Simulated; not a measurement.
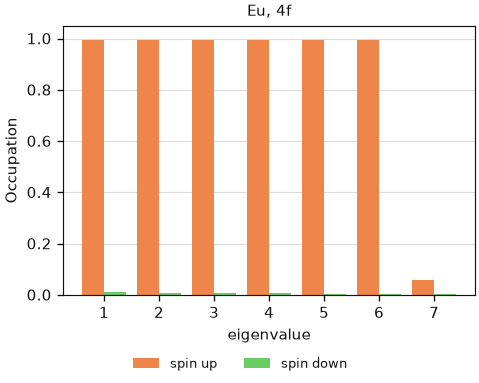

Eigenvalues of the local occupation matrix of the f shell (Löwdin-orthogonalised atomic projectors).

Structure: EuN, space group F-43m (No. 216), 2 atoms in the cell, zincblende type; a = 3.85 Å, b = 3.85 Å, c = 3.85 Å, α = 60.00°, β = 60.00°, γ = 60.00°.

Computed with an electronic-structure code: DFT PBE+U, scalar-relativistic, plane waves, PAW, Ueff = 6 eV on Eu f, spin-polarised, 4×4×4 k mesh, Gaussian smearing of 0.05 eV.

**How many states of the shell are filled, counting eigenvalues over 0.6?**

Counting eigenvalues over 0.6 as filled, Eu has 6 filled f states (f⁶), 6 up and 0 down; the eigenvalues sum to 6.1. The small eigenvalues come from mixing with neighbours' orbitals.

The structure was built from a prototype or by substitution, so it need not be a known phase. The k mesh is coarse for this system. Spin-orbit coupling is left out, which matters for Eu. Open shells can settle in several states, and this one need not be the lowest.

The PBE+U single point behind this (2 atoms in its input) took 8 s of wall time on 2 threads of Arm Neoverse V1, with a peak memory of 0.35 GiB. The host was shared, so the time is rough. The program was a development build.
